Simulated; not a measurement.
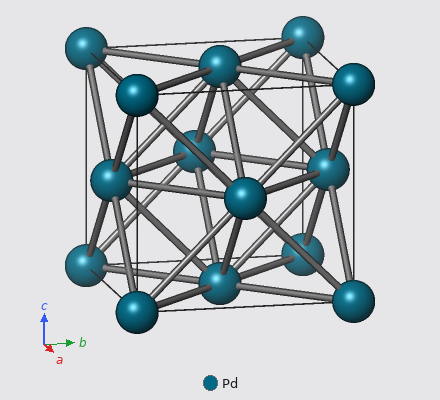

Pd (Fm-3m, No. 225): coordinates from a relaxation with DFT PBE, scalar-relativistic, plane waves, PAW; the starting structure was generated, so it need not be a known form of this composition.

```xyz
4
Lattice="3.9428 0.0000 0.0000 0.0000 3.9428 0.0000 0.0000 0.0000 3.9428" Properties=species:S:1:pos:R:3 pbc="T T T"
Pd    0.0000    0.0000    0.0000
Pd    0.0000    1.9714    1.9714
Pd    1.9714    0.0000    1.9714
Pd    1.9714    1.9714    0.0000
```

What will a projected-potential map along [211] show? Computed as the sum of neutral-atom potentials (tabulated electron scattering factors, B = 0.5 Å²) projected along the beam and smoothed by 0.25 Å; brighter is more positive. The display is stretched by a gamma of 0.7; percentages refer to the linear signal.

The columns repeat on a rectangular net of 1.39 × 2.28 Å (plane group p2mm). All columns are alike (Pd). The shortest distance between visible columns is 1.39 Å in projection. Along the beam the structure repeats every 4.83 Å (by the cell; the image doesn't show it).

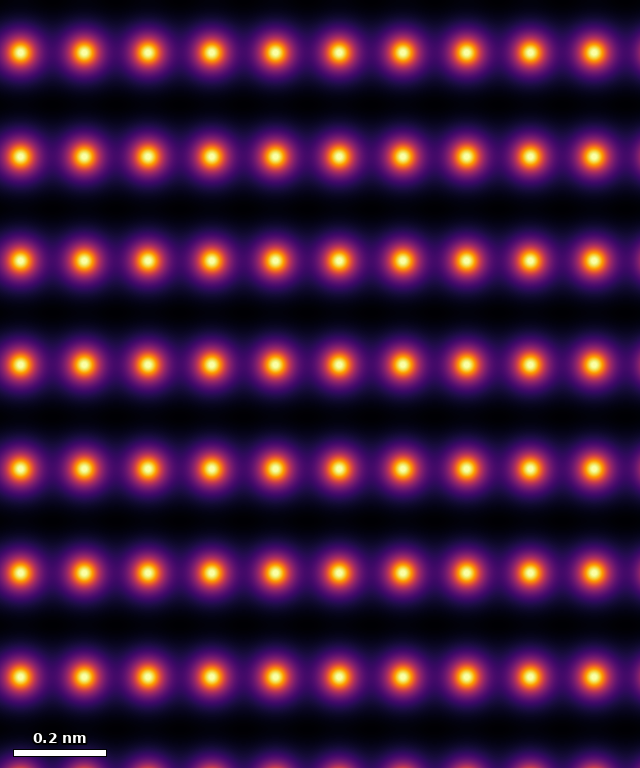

The simulated image.

What mean inner potential do neutral atoms give for this crystal?

About 24 V (the sum of the forward scattering factors over the cell volume; bonding usually lowers the true value).

The PBE cell relaxation behind this needed 16 s of wall time on one thread (processor not recorded). The program was a development build.
